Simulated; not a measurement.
# Dielectric response of KF (110) films, part 2 of 5

Aim: the electronic and static ε of rocksalt KF (110) from films of several thicknesses in a field.

Plane-wave DFT, PBE, built-in PAW (the session's first sound run).

So far. Step 2 (Relaxation, 10 atoms, units 5): The gap is 4.59 eV, with the valence edge 5.55 eV and the conduction edge 0.96 eV under the upper vacuum level.

**3. The relaxed film, single point, 10 atoms, units 5**

The film was relaxed beforehand; a single point on the relaxed positions gives its levels and potential.

File input.yaml:

```yaml
crystal:
  lattice:
    - [3.78302128, 0.0, 0.0]
    - [0.0, 5.35, 0.0]
    - [0.0, 0.0, 25.5660425587]
  atoms:
    - { symbol: K, position: [0.5, 0.5, 0.3520297513] }
    - { symbol: F, position: [0.5, 0.0, 0.3534457793] }
    - { symbol: K, position: [0.0, 0.0, 0.423143419] }
    - { symbol: F, position: [0.0, 0.5, 0.4222271696] }
    - { symbol: K, position: [0.5, 0.5, 0.4999999998] }
    - { symbol: F, position: [0.5, 0.0, 0.5000000003] }
    - { symbol: K, position: [0.0, 0.0, 0.5768565814] }
    - { symbol: F, position: [0.0, 0.5, 0.577772829] }
    - { symbol: K, position: [0.5, 0.5, 0.6479702494] }
    - { symbol: F, position: [0.5, 0.0, 0.646554221] }
kpoints:
  mp_grid: { grid: [8, 6, 1] }
hamiltonian:
  xc: pbe
scf:
  occupations: { method: fixed }
  convergence: { dr2_threshold: 1.0e-09 }
efield:
  axis: 3
  dipole_correction: true
  ramp_position: 0.97
  ramp_width: 0.06
output:
  eigenvalues: true
  write_potential: true
  write_density: true
  volumetric_format: npy
```

On the command line:

```bash
$ dft run input.yaml --threads 8 --pin off --max-ram 12288MiB --backend cpu --events-out ev --progress --plain --runs-dir out
```

Numbers of over 12 decimals in the logs are rounded to 6 here.

Output:

```text
[...]
Crystal: 10 atoms, lattice volume = 517.435 Å³
Basis set: ecut = 420 eV, 10061 PW (Γ)
Bands: 50, of which v1, the nominal top of the filled ones, is band 40 counted from 1 (39 counted from 0)
Symmetry: 4 space group operations
k-points: 20 of 48
[...]
SCF iter   1: F=—  HF=-11742.989661 eV  |F-HF|=—  |Δ(HF+E_count)|=         —  Δρ=7.07e-4  dr2=3.81e-3  ethr=1.77e-3  p=0.000 e·Å  D=5.43e-9 V/Å  ΔV_dip=-0.00 eV  dr2_dipole=8.78e-14  V_vac-E_F(+/−)=5.45/5.45 eV  ⟨swp⟩=5.4  Hψ=3213  notcnv=0  defer=155
[...]
SCF iter   8: F=-11742.991895 eV  HF=-11742.991895 eV  |F-HF|=4.04e-10  |Δ(HF+E_count)|=   4.70e-9  Δρ=2.15e-7  dr2=1.99e-10  ethr=1.25e-12  p=-0.000 e·Å  D=-3.29e-9 V/Å  ΔV_dip=0.00 eV  dr2_dipole=9.28e-16  V_vac-E_F(+/−)=5.55/5.55 eV  ⟨swp⟩=23.6  Hψ=5335  notcnv=0
SCF 1 converged in 8 iterations: F = -11742.991895 eV  dr2 = 1.99e-10
[...]
SCF converged after 8 iterations
Free energy (F): -11742.991895 eV
[...]
Internal energy: -11742.991895 eV  (E = F + TS)
E sigma→0 (E₀):  -11742.991895 eV
Fermi energy:    -2.740043 eV
Dipole field:    D = 0.000000 V/Å  (p = 0.000000 e·Å, saw-weighted, corrected)
Work function:   Φ+ = 5.5534 eV   Φ− = 5.5534 eV
[...]
--- Band table (eV; the first three rows and the last of 20) ---
  k-point 0: bands = [... 36 lower, -2.9099, -2.8991, -2.7625, -2.7400, 1.8539, 1.9434, 2.8877, 3.4478, ... 6 higher]
  k-point 1: bands = [... 36 lower, -2.9888, -2.9033, -2.7683, -2.7458, 2.0124, 2.0885, 3.0458, 3.6084, ... 6 higher]
  k-point 2: bands = [... 36 lower, -2.9960, -2.9142, -2.7797, -2.7572, 2.4269, 2.4791, 3.4873, 3.9591, ... 6 higher]
  k-point 19: bands = [... 36 lower, -3.0434, -3.0029, -2.8871, -2.8811, 4.6402, 4.6426, 5.2902, 5.3686, ... 6 higher]
```

Wall time 7.2 s (8 threads of Arm Neoverse V2, shared host); peak memory 1.5 GiB; 55 s of CPU time.

Reading the cycles: dr2 is the Hartree energy of the density residual (eV), the measure of convergence; HF is the Harris–Foulkes estimate of the energy, which meets the free energy F at convergence.

Numbers from this step:

```yaml
dipole_along_the_normal: 6.34e-8 e·Å
electron_affinity_upper_face: 0.9595 eV
```

Running mean over 1.892 Å of the planar mean; the ramp of the sawtooth is left out. Table of electron's electrostatic potential energy less the highest filled level by z:

| z (Å) | electron's electrostatic potential energy less the highest filled level (eV) |
| --- | --- |
| 3 | 5.55 |
| 4 | 5.55 |
| 5 | 5.55 |
| 6 | 5.55 |
| 7 | 5.47 |
| 8 | 3.46 |
| 9 | 0.871 |
| 10 | 0.398 |
| 11 | 0.809 |
| 12 | 1.04 |
| 13 | 0.801 |
| 14 | 1.05 |
| 15 | 0.675 |
| 16 | 0.504 |
| 17 | 1.42 |
| 18 | 4.92 |
| 19 | 5.53 |
| 20 | 5.55 |
| 21 | 5.55 |
| 22 | 5.55 |

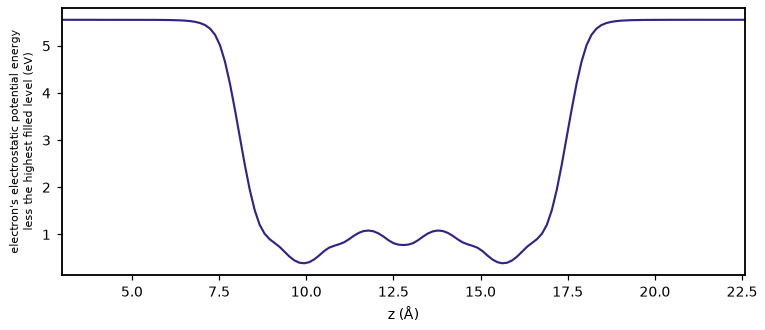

Electron's electrostatic potential energy less the highest filled level, plotted against z.

The gap is 4.59 eV, with the valence edge 5.55 eV and the conduction edge 0.96 eV under the upper vacuum level.

**4. Single point, 10 atoms, units 5, field 0.05 V/Å**

A sawtooth potential applies the field, turning back in the middle of the vacuum. With the dipole correction the typed value is the field outside the slab. The induced dipole is small, so the SCF threshold is tight.

Edit input.yaml of step 3 so:

```diff
@@ -22,3 +22,3 @@
   occupations: { method: fixed }
-  convergence: { dr2_threshold: 1.0e-09 }
+  convergence: { dr2_threshold: 1.0e-10 }
 efield:
@@ -28,4 +28,4 @@
   ramp_width: 0.06
+  amplitude: 0.05
 output:
-  eigenvalues: true
   write_potential: true
```

Output:

```text
[...]
Crystal: 10 atoms, lattice volume = 517.435 Å³
Basis set: ecut = 420 eV, 10061 PW (Γ)
Bands: 50, of which v1, the nominal top of the filled ones, is band 40 counted from 1 (39 counted from 0)
Symmetry: 4 space group operations
k-points: 20 of 48
[...]
SCF iter   1: F=—  HF=-11751.026874 eV  |F-HF|=—  |Δ(HF+E_count)|=         —  Δρ=6.17e-2  dr2=2.32e1  ethr=3.10e-3  p=0.059 e·Å  D=2.07e-2 V/Å  ΔV_dip=-0.53 eV  dr2_dipole=5.69e-4  V_vac-E_F(+/−)=13.60/12.97 eV  ⟨swp⟩=6.7  Hψ=3651  notcnv=0  defer=149
[...]
SCF iter  12: F=-11742.992601 eV  HF=-11742.992601 eV  |F-HF|=3.27e-11  |Δ(HF+E_count)|=  5.62e-10  Δρ=1.42e-7  dr2=4.74e-11  ethr=1.00e-12  p=0.028 e·Å  D=9.87e-3 V/Å  ΔV_dip=-0.25 eV  dr2_dipole=2.72e-16  V_vac-E_F(+/−)=5.91/5.00 eV  ⟨swp⟩=22.1  Hψ=5199  notcnv=0
SCF 1 converged in 12 iterations: F = -11742.992601 eV  dr2 = 4.74e-11
[...]
SCF converged after 12 iterations
[...]
Free energy (F): -11742.992601 eV
[...]
Internal energy: -11742.992601 eV  (E = F + TS)
E sigma→0 (E₀):  -11742.992601 eV
Fermi energy:    -2.658720 eV
Dipole field:    D = 0.009870 V/Å  (p = 0.028223 e·Å, saw-weighted, corrected)
Work function:   not extracted (applied field tilts the vacuum); planar V_es + V_field profile in the machine report
[...]
--- Band table (eV; the first three rows and the last of 20) ---
  k-point 0: bands = [... 36 lower, -2.8436, -2.8434, -2.8163, -2.6587, 1.7252, 2.0639, 2.7773, 3.4271, ... 6 higher]
  k-point 1: bands = [... 36 lower, -2.9132, -2.8493, -2.8469, -2.6645, 1.8767, 2.2165, 2.9321, 3.6184, ... 6 higher]
  k-point 2: bands = [... 36 lower, -3.0519, -2.8607, -2.8567, -2.6759, 2.2809, 2.6186, 3.3631, 4.0169, ... 6 higher]
  k-point 19: bands = [... 36 lower, -3.1146, -2.9784, -2.9308, -2.7899, 4.5006, 4.7807, 5.1743, 5.2774, ... 6 higher]
```

It took 8.5 s on 8 threads; peak memory 1.5 GiB; 65 s of CPU time.

This step gave:

```yaml
gap_on_the_k_mesh: 4.384 eV
dipole_along_the_normal: 0.02822 e·Å
```

The dipole is 0.0282 e·Å, and the gap on the mesh 4.384 eV.

**5. Single point, 10 atoms, units 5, field -0.05 V/Å**

Edit input.yaml of step 4 so:

```diff
@@ -28,3 +28,3 @@
   ramp_width: 0.06
-  amplitude: 0.05
+  amplitude: -0.05
 output:
```

Output:

```text
[...]
Crystal: 10 atoms, lattice volume = 517.435 Å³
Basis set: ecut = 420 eV, 10061 PW (Γ)
Bands: 50, of which v1, the nominal top of the filled ones, is band 40 counted from 1 (39 counted from 0)
Symmetry: 4 space group operations
k-points: 20 of 48
[...]
k-point 0: bands = [... 36 lower, -2.8436, -2.8434, -2.8163, -2.6587, 1.7252, 2.0639, 2.7773, 3.4271, ... 6 higher]
  k-point 1: bands = [... 36 lower, -2.9132, -2.8493, -2.8469, -2.6645, 1.8767, 2.2165, 2.9321, 3.6184, ... 6 higher]
  k-point 2: bands = [... 36 lower, -3.0519, -2.8607, -2.8567, -2.6759, 2.2809, 2.6186, 3.3631, 4.0169, ... 6 higher]
  k-point 19: bands = [... 36 lower, -3.1146, -2.9784, -2.9308, -2.7899, 4.5006, 4.7807, 5.1743, 5.2774, ... 6 higher]
[key lines of the parts left out:]
SCF converged after 12 iterations
Free energy (F): -11742.992601 eV
Fermi energy:    -2.658720 eV
Dipole field:    D = -0.009870 V/Å  (p = -0.028223 e·Å, saw-weighted, corrected)
```

The job ended after 8.5 s (8 threads; peak memory 1.5 GiB).

The dipole is -0.0282 e·Å, and the gap on the mesh 4.384 eV.

**6. Response with the atoms held, 10 atoms, units 5**

This step: plane-wave DFT, PBE, built-in PAW; response to a field along the normal, atoms held.

The two fields give this film's response with the atoms held: the electronic part.

Numbers from this step:

- equivalent conductor thickness p/(ε₀AE): 5.047 Å
- distance between the outer atoms: 7.566 Å
- thickness: 9.458 Å

Local field over the applied field, running mean. From the potentials at -0.05 and 0.05 V/Å; running mean over 1.892 Å, taken twice. Table of local field over applied field by z:

| z (Å) | local field over applied field |
| --- | --- |
| 5 | 0.998 |
| 6 | 0.986 |
| 7 | 0.911 |
| 8 | 0.714 |
| 9 | 0.522 |
| 10 | 0.471 |
| 11 | 0.498 |
| 12 | 0.514 |
| 13 | 0.515 |
| 14 | 0.511 |
| 15 | 0.484 |
| 16 | 0.476 |
| 17 | 0.591 |
| 18 | 0.811 |
| 19 | 0.958 |
| 20 | 0.994 |
| 21 | 0.999 |

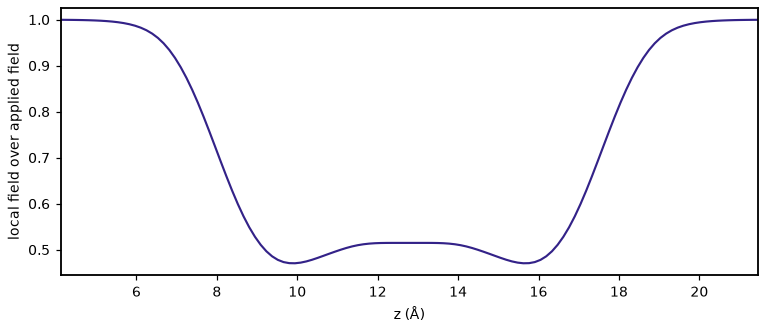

Local field over applied field, plotted against z.

The induced electron density oscillates, so the rows of the table below give means over windows of 1.99 Å about each position, cut where the curve ends. Its maxima inside the range that stand out by 2 % of the span (Å: e/Å³ per V/Å): 8.2: 0.00294, 9.1: 3.1e-4, 10.2: 0.00126, 12.2: 0.00193, 14.2: 0.00189, 16.0: 0.00156, 16.6: -1.9e-4. Its minima: 8.9: 1.9e-4, 9.5: -0.00156, 11.4: -0.00189, 13.4: -0.00193, 15.3: -0.00126, 16.5: -3.1e-4, 17.3: -0.00294.

Electrons, planar mean, per unit field. Table of induced electron density by z; means over each step:

| z (Å) | induced electron density (e/Å³ per V/Å) |
| --- | --- |
| 5.11 | 1.6e-5 |
| 7.10 | 7.9e-4 |
| 9.09 | 5.4e-4 |
| 11.08 | -1.5e-4 |
| 13.07 | 3.9e-6 |
| 15.06 | 3.3e-4 |
| 17.05 | -0.00125 |
| 19.04 | -2.7e-4 |
| 21.03 | -6.2e-6 |

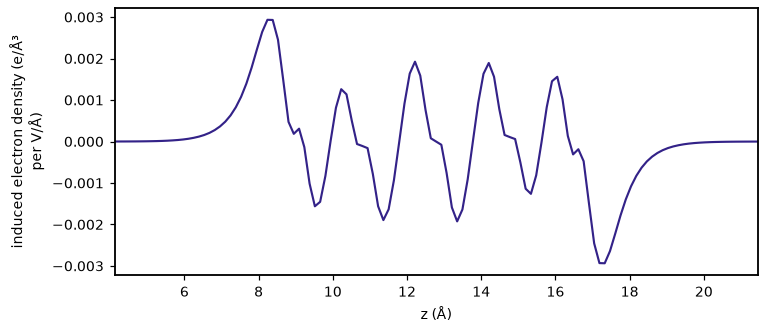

Induced electron density, plotted against z.

By hand: between -0.05 and 0.05 V/Å the dipole changes by 0.05645 e·Å, a slope of 0.5645 e·Å²/V. A perfect conductor of thickness t has p = ε₀AEt, so t = 180.95 × 0.5645 / 20.239 = 5.05 Å (e/ε₀ = 180.95 V·Å, A in Å²).

The induced dipole is that of a conductor 5.05 Å thick.

**7. Field on, atoms free, 10 atoms, field 0.05 V/Å**

This step: plane-wave DFT, PBE, built-in PAW.

Now the atoms may follow the field. A weak field makes forces of meV/Å to tens of meV/Å, so the force tolerance is set well below the usual one.

Edit input.yaml of step 5 so:

```diff
@@ -28,3 +28,6 @@
   ramp_width: 0.06
-  amplitude: -0.05
+  amplitude: 0.05
+relax:
+  f_tol: 0.0006
+  max_steps: 70
 output:
```

Output:

```text
[...]
Crystal: 10 atoms, lattice volume = 517.435 Å³
Basis set: ecut = 420 eV, 10061 PW (Γ), exchange–correlation on 54×72×360 points (8 copies of the dense FFT grid, shifted against one another)
Bands: 50, of which v1, the nominal top of the filled ones, is band 40 counted from 1 (39 counted from 0)
Symmetry: 4 space group operations
k-points: 20 of 48
[...]
SCF iter   1: F=—  HF=-11751.028061 eV  |F-HF|=—  |Δ(HF+E_count)|=         —  Δρ=6.17e-2  dr2=2.32e1  ethr=3.10e-3  p=0.059 e·Å  D=2.07e-2 V/Å  ΔV_dip=-0.53 eV  dr2_dipole=5.69e-4  V_vac-E_F(+/−)=13.60/12.97 eV  ⟨swp⟩=6.7  Hψ=3651  notcnv=0  defer=149
[...]
SCF iter  12: F=-11742.992043 eV  HF=-11742.992043 eV  |F-HF|=2.91e-11  |Δ(HF+E_count)|=  5.77e-10  Δρ=1.44e-7  dr2=4.88e-11  ethr=1.00e-12  p=0.028 e·Å  D=9.87e-3 V/Å  ΔV_dip=-0.25 eV  dr2_dipole=3.00e-16  V_vac-E_F(+/−)=5.91/5.00 eV  ⟨swp⟩=6.0  Hψ=4737  notcnv=0
SCF 1 converged in 12 iterations: F = -11742.992043 eV  dr2 = 4.88e-11
[...]
relax step   1: F+E_penalty+E_count = -11742.99204302 eV  Δ(F+E_penalty+E_count) = +0.000e0 eV  max|allowed force component| = 3.092e-2 eV/Å  Δτ_max = 0.0000 Å  (12 SCF iters, accepted)
[...]
SCF iter   9: F=-11742.991160 eV  HF=-11742.991160 eV  |F-HF|=3.64e-12  |Δ(HF+E_count)|=  3.44e-10  Δρ=1.37e-7  dr2=2.64e-11  ethr=1.00e-12  p=0.088 e·Å  D=3.08e-2 V/Å  ΔV_dip=-0.79 eV  dr2_dipole=2.79e-13  V_vac-E_F(+/−)=5.67/5.29 eV  ⟨swp⟩=6.0  Hψ=4327  notcnv=0
SCF 2 converged in 9 iterations: F = -11742.991160 eV  dr2 = 2.64e-11
relax step   2: F+E_penalty+E_count = -11742.99115952 eV  Δ(F+E_penalty+E_count) = +8.835e-4 eV  max|allowed force component| = 4.812e-2 eV/Å  Δτ_max = 0.0221 Å  (9 SCF iters, rejected (line search))
SCF iter   1: F=—  HF=-11742.993774 eV  |F-HF|=—  |Δ(HF+E_count)|=         —  Δρ=3.89e-4  dr2=2.05e-3  ethr=2.83e-5  p=0.088 e·Å  D=3.08e-2 V/Å  ΔV_dip=-0.79 eV  dr2_dipole=7.52e-4  V_vac-E_F(+/−)=5.67/5.29 eV  ⟨swp⟩=4.4  Hψ=1786  notcnv=0  defer=160
[...]
SCF iter   9: F=-11742.992637 eV  HF=-11742.992637 eV  |F-HF|=1.82e-12  |Δ(HF+E_count)|=  8.91e-11  Δρ=9.65e-8  dr2=1.39e-11  ethr=1.00e-12  p=0.052 e·Å  D=1.81e-2 V/Å  ΔV_dip=-0.46 eV  dr2_dipole=3.84e-14  V_vac-E_F(+/−)=5.87/5.17 eV  ⟨swp⟩=6.0  Hψ=4256  notcnv=0
SCF 3 converged in 9 iterations: F = -11742.992637 eV  dr2 = 1.39e-11
relax step   3: F+E_penalty+E_count = -11742.99263687 eV  Δ(F+E_penalty+E_count) = -5.938e-4 eV  max|allowed force component| = 1.478e-3 eV/Å  Δτ_max = 0.0079 Å  (9 SCF iters, accepted)
[...]
relax step   4: F+E_penalty+E_count = -11742.99126048 eV  Δ(F+E_penalty+E_count) = +1.376e-3 eV  max|allowed force component| = 6.029e-2 eV/Å  Δτ_max = 0.0159 Å  (9 SCF iters, rejected (line search))
SCF iter   1: F=—  HF=-11742.993442 eV  |F-HF|=—  |Δ(HF+E_count)|=         —  Δρ=2.96e-4  dr2=1.29e-3  ethr=1.56e-5  p=0.073 e·Å  D=2.56e-2 V/Å  ΔV_dip=-0.65 eV  dr2_dipole=2.95e-4  V_vac-E_F(+/−)=5.77/5.26 eV  ⟨swp⟩=4.2  Hψ=2035  notcnv=0  defer=160
[...]
SCF iter   8: F=-11742.992638 eV  HF=-11742.992638 eV  |F-HF|=6.91e-11  |Δ(HF+E_count)|=  5.73e-10  Δρ=1.95e-7  dr2=9.41e-11  ethr=1.00e-12  p=0.052 e·Å  D=1.82e-2 V/Å  ΔV_dip=-0.46 eV  dr2_dipole=6.24e-13  V_vac-E_F(+/−)=5.87/5.17 eV  ⟨swp⟩=6.2  Hψ=4656  notcnv=0
SCF 5 converged in 8 iterations: F = -11742.992638 eV  dr2 = 9.41e-11
relax step   5: F+E_penalty+E_count = -11742.99263783 eV  Δ(F+E_penalty+E_count) = -9.575e-7 eV  max|allowed force component| = 1.341e-4 eV/Å  Δτ_max = 0.0006 Å  (8 SCF iters, accepted)
NSCF: frozen V_eff on 20 k-points
[...]
SCF converged after 8 iterations
[...]
Free energy (F): -11742.992638 eV
[...]
Internal energy: -11742.992638 eV  (E = F + TS)
E sigma→0 (E₀):  -11742.992638 eV
Fermi energy:    -2.726891 eV
Dipole field:    D = 0.018171 V/Å  (p = 0.051960 e·Å, saw-weighted, corrected)
Work function:   not extracted (applied field tilts the vacuum); planar V_es + V_field profile in the machine report
[...]
--- Forces (eV/Å), atoms counted from 1 ---
  atom   1  K      0.00000000     0.00000000    -0.00005899
  atom   2  F      0.00000000     0.00000000    -0.00002252
  atom   3  K      0.00000000     0.00000000     0.00003456
  atom   4  F      0.00000000     0.00000000     0.00008678
  atom   5  K      0.00000000     0.00000000    -0.00013318
  atom   6  F      0.00000000     0.00000000    -0.00000117
  atom   7  K      0.00000000     0.00000000    -0.00001740
  atom   8  F      0.00000000     0.00000000     0.00011918
  atom   9  K      0.00000000     0.00000000    -0.00006603
  atom  10  F      0.00000000     0.00000000     0.00006818
  max |Σ_I F_I| component: 9.39e-6 eV/Å
--- Band table (eV; the first three rows and the last of 20) ---
  k-point 0: bands = [... 36 lower, -2.8940, -2.8859, -2.7773, -2.7269, 1.8119, 1.9811, 2.8476, 3.4341, ... 6 higher]
  k-point 1: bands = [... 36 lower, -2.9827, -2.8979, -2.7831, -2.7326, 1.9661, 2.1307, 3.0044, 3.6210, ... 6 higher]
  k-point 2: bands = [... 36 lower, -3.0029, -2.9086, -2.7945, -2.7440, 2.3741, 2.5285, 3.4405, 4.0090, ... 6 higher]
  k-point 19: bands = [... 36 lower, -3.0558, -2.9918, -2.9117, -2.8579, 4.5901, 4.6954, 5.2536, 5.3604, ... 6 higher]
--- Relaxed structure (5 steps of the walk, 3 accepted, 0 SCFs on fresh bases) ---
  F+E_penalty+E_count = -11742.99263783 eV   max|allowed force component| = 1.341e-4 eV/Å
  atoms:
    - { symbol: K, position: [0.500000, 0.500000, 0.352291] }
    - { symbol: F, position: [0.500000, 0.0, 0.353128] }
    - { symbol: K, position: [0.0, 0.0, 0.423093] }
    - { symbol: F, position: [0.0, 0.500000, 0.422240] }
    - { symbol: K, position: [0.500000, 0.500000, 0.500259] }
    - { symbol: F, position: [0.500000, 0.0, 0.499741] }
    - { symbol: K, position: [0.0, 0.0, 0.576889] }
    - { symbol: F, position: [0.0, 0.500000, 0.577805] }
    - { symbol: K, position: [0.500000, 0.500000, 0.648258] }
    - { symbol: F, position: [0.500000, 0.0, 0.646295] }
```

The job ended after 24 s (8 threads; peak memory 1.4 GiB).

Relaxation path:

| step | energy less that of the first step (eV) | largest force component (eV/Å) |
| --- | --- | --- |
| 1 | 0.0000 | 0.0309 |
| 2 | 0.0009 | 0.0481 |
| 3 | -0.0006 | 0.0015 |
| 4 | 0.0008 | 0.0603 |
| 5 | -0.0006 | 0.0001 |

Relaxation steps 2, 4 were tried and not accepted.

The run keeps the 4 symmetry operations that it works with, so distortions that break them were not tested.

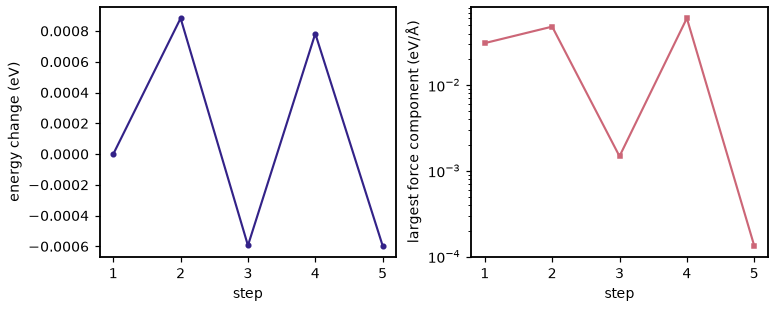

Energy and largest force along the relaxation.

Final coordinates:

```cif
data_structure
_symmetry_space_group_name_H-M 'P 1'
_symmetry_Int_Tables_number 1
_cell_length_a 3.7830
_cell_length_b 5.3500
_cell_length_c 25.5660
_cell_angle_alpha 90.000
_cell_angle_beta 90.000
_cell_angle_gamma 90.000
_cell_volume 517.44
loop_
_atom_site_label
_atom_site_type_symbol
_atom_site_fract_x
_atom_site_fract_y
_atom_site_fract_z
_atom_site_occupancy
K1 K 0.50000 0.50000 0.35229 1
F2 F 0.50000 0.00000 0.35313 1
K3 K 0.00000 0.00000 0.42309 1
F4 F 0.00000 0.50000 0.42224 1
K5 K 0.50000 0.50000 0.50026 1
F6 F 0.50000 0.00000 0.49974 1
K7 K 0.00000 0.00000 0.57689 1
F8 F 0.00000 0.50000 0.57781 1
K9 K 0.50000 0.50000 0.64826 1
F10 F 0.50000 0.00000 0.64629 1
```

Numbers from this step:

| Property | Result |
| --- | --- |
| gap on the k-mesh | 4.539 eV |
| dipole along the normal | 0.05196 e·Å |

The relaxation took 5 steps and lowered the energy by 5.9e-4 eV; the largest force on the free atoms ends at 1.3e-4 eV/Å.

The dipole is 0.0520 e·Å, and the gap on the mesh 4.539 eV.

(Part 2 of 5 ends here.)

[Logs are printed without paths, hosts, clocks, repeated set-up lines and the standing remarks that a program may print on its own settings, such as how far it seeks lower states.]

[Hosts, paths, dates, database ids (printed as entryN), source tags and the programs' standing remarks are cut or masked in the printed files.]

[Maps of the electrostatic potential energy from the program leave out the sawtooth potential of an applied field or a dipole correction, so their vacuum need not be flat; planar profiles and work functions include it.]
